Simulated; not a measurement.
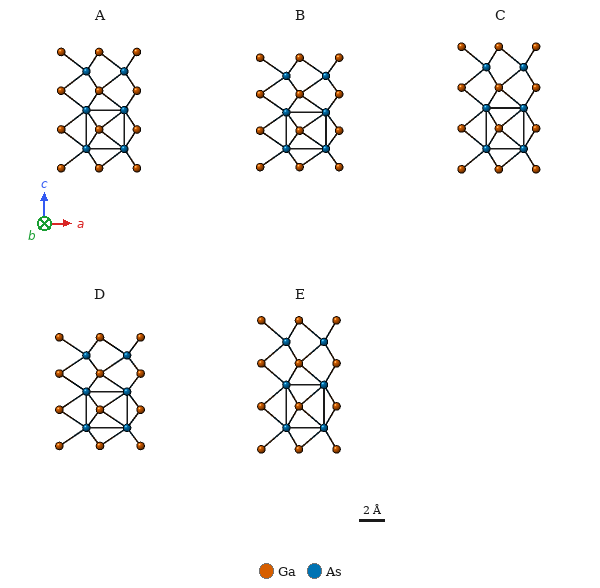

5 geometries from one relaxation of solid GaAs (a generated structure, set up in P-6m2), in shuffled order. A ball-and-stick model of the cell of the calculation, repeated 1 × 1 × 2 with one cell outlined, seen along the b axis.

The run lets cell and atoms move.

Level of theory: Kohn-Sham DFT of a periodic cell, HSEsol, built-in PAW. (plane-wave cutoff 420 eV; k-point mesh 5 × 5 × 4; occupations fermi-dirac; smearing width 0.05 eV; no spin polarisation; cell and atoms relaxed; force threshold 0.01 eV/Å; at most 40 steps)

**Order the frames from highest to lowest energy.**

E, C, A, B, D. They are steps 0, 1, 2, 5, 12, at +186 meV per atom, +139 meV per atom, +92.5 meV per atom, +13.9 meV per atom relative to the last. The atoms keep their places relative to the cell (all moves are under 0.005 Å). The volume changes by −1.3 %, with a = b 3.606 → 3.903 Å (+8.2 %), c 3.573 → 3.012 Å (−15.7 %). Some distances before and after: As–As 3.573 → 3.012 Å, As–Ga 2.744 → 2.710 Å. Bond angles that change, for instance: Ga–As–Ga 81.3° → 67.5°, As–Ga–As 81.3° → 67.5°, Ga–As–Ga 82.2° → 92.1°. The space group stays P-6m2 (No. 187). Over 9 accepted moves (12 points after the start) the energy falls by 186 meV per atom. All forces vanish by symmetry, so only the cell relaxes. Pressure: −4.66 GPa at the start and 0.00 GPa at the end. The line search rejected the trial step at point 4 of the run, counted from 0. At 2 points the geometry stayed and the basis and grid were re-selected for the new cell (energy shift of 0.2 meV per atom at most each time).

Limits of the set-up: the k-point mesh may be coarse for a cell with partly filled bands.

Run time: a run of the HSEsol cell relaxation behind this (2 atoms in its input) took 3 min of wall time on 2 threads of Arm Neoverse V1, with a peak memory of 0.95 GiB. Command: `dft run input.yaml --threads 2 --pin off --max-ram 5632MiB --backend cpu --events-out ev --progress --plain --runs-dir out`. The host was shared, so the time is rough. The program was a development build.
